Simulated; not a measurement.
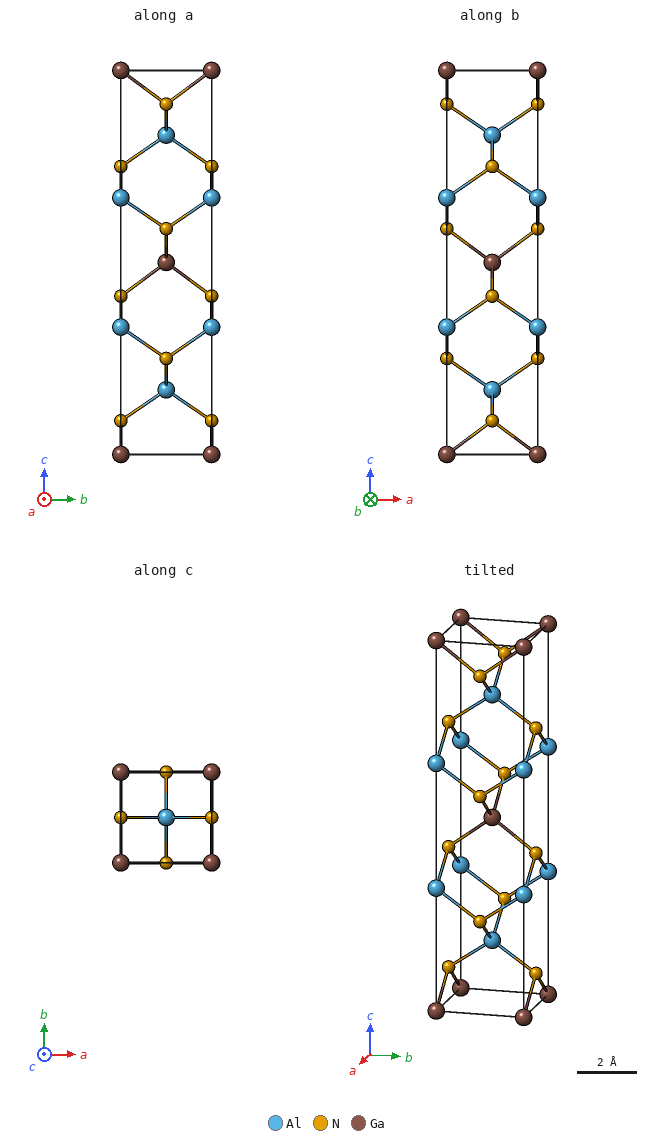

Ball-and-stick drawing of the structure, looking along the a axis, along the b axis, along the c axis and slightly off an axis. The wireframe shows the conventional unit cell.

Lattice parameters: a = 3.123 Å, b = 3.123 Å, c = 13.209 Å, α = 90.00°, β = 90.00°, γ = 90.00°.

Express the structure as a table of Wyckoff sites, with free fractional coordinates to two decimals.

Space group I-4m2 (No. 119).
```tsv
atom	site	x	y	z
Al	4e	0.00	0.00	0.33
N	2c	0.00	0.50	0.25
N	4f	0.50	0.00	0.09
Ga	2a	0.00	0.00	0.00
```

Provenance: a structure type filled with these elements by a generator (whether the compound takes this form wasn't checked). Earlier steps of the study, as a rule a relaxation of our own, may have changed the cell and positions, so they can lie some per cent off the listed ones. It went into a calculation with the program.
